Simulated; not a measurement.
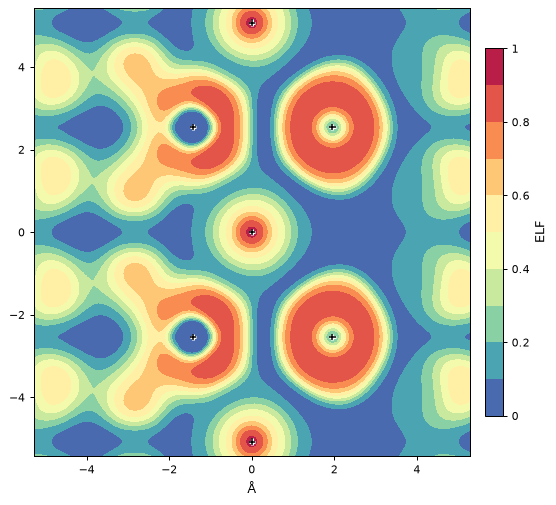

The ELF on a plane through atoms (crosses mark nuclei in the plane).

Level of theory: DFT, r2SCAN+rVV10, plane waves, PAW.

Candidates:
A. Cd2P3Cl, a = 3.51 Å, b = 3.67 Å, c = 9.86 Å, α = 90.00°, β = 90.00°, γ = 90.00°. Space group Pmm2; a cell that goes back to a database of computed crystals (as listed there, or changed since), not necessarily the ambient phase; started from the Sc2Ga3Cu-25 prototype, which need not be the ambient phase.
B. InGa2N3, a = 5.12 Å, b = 10.67 Å, c = 2.87 Å, α = 90.00°, β = 90.00°, γ = 90.00°. Space group Cmmm; a cell that goes back to a database of computed crystals (as listed there, or changed since), not necessarily the ambient phase; started from the CeAl2Cu3-65 prototype, which need not be the ambient phase.
C. GaCuSe2, a = 3.99 Å, b = 3.99 Å, c = 39.00 Å, α = 90.00°, β = 90.00°, γ = 120.00°. Space group R3m; started from the I-III-VI2 ordering on zincblende lattice prototype, which need not be the ambient phase; computed without spin polarisation.

Which candidate gave the map?

Candidate A: Cd2P3Cl on the (11̄0) plane of the conventional cell, which holds Cd, P and Cl.

Run times: 3 timed runs behind this (r2SCAN+rVV10 relaxation; inputs of 6 to 8 atoms) took 2 to 4.6 min of wall time each, on 2 to 4 threads of Arm Neoverse V1. Launch command of the longest: `dft run input.yaml --threads 4 --pin off --max-ram 4608MiB --backend cpu --events-out ev --progress --plain --runs-dir out`. The hosts were shared, and the program was a development build.
